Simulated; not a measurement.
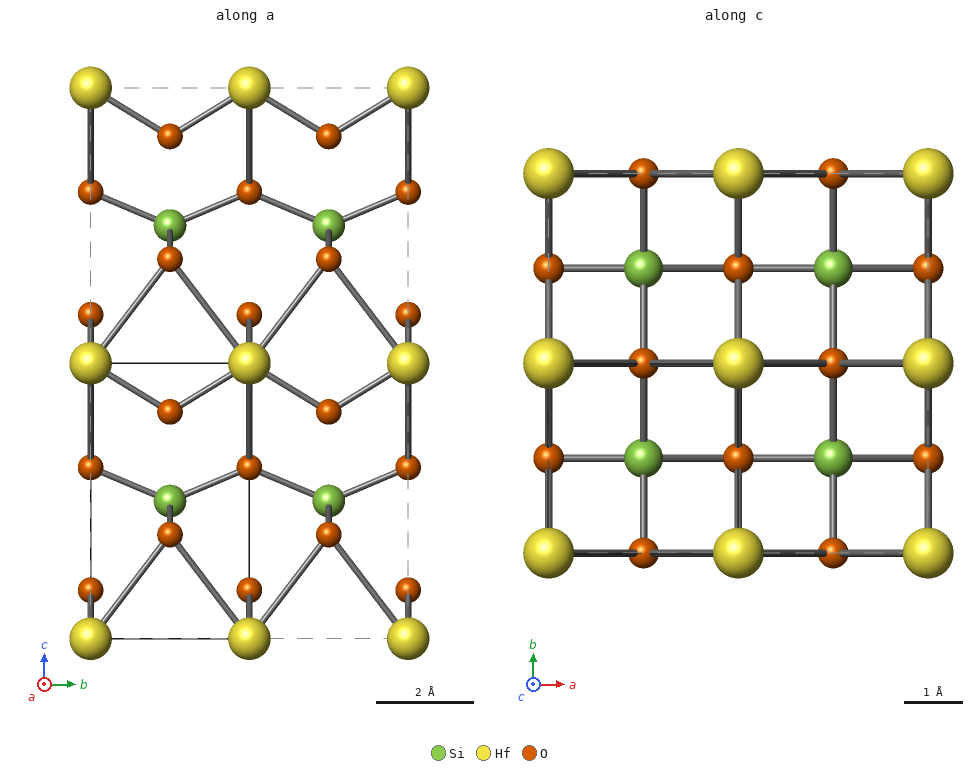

We look at a ball-and-stick model of the crystal along the a axis and along the c axis. The structure is repeated 2×2×2 times; solid lines mark one conventional unit cell.

HfSiO₄, space group P-4m2 (No. 115), a = 3.29 Å, b = 3.29 Å, c = 5.70 Å, α = 90.00°, β = 90.00°, γ = 90.00°.

Method used: difference of finished runs, DFT, PBE0, plane waves, PAW. It ran with 420 eV cutoff.

Question: Metal or not?

Answer: An insulator at this level, with a gap of 4.96 eV.

The initial geometry was a structure type filled with these elements by a generator (whether the compound takes this form wasn't checked). Earlier steps of the study may have refined or changed the cell and positions. It was run through an electronic-structure code as a DFT input.
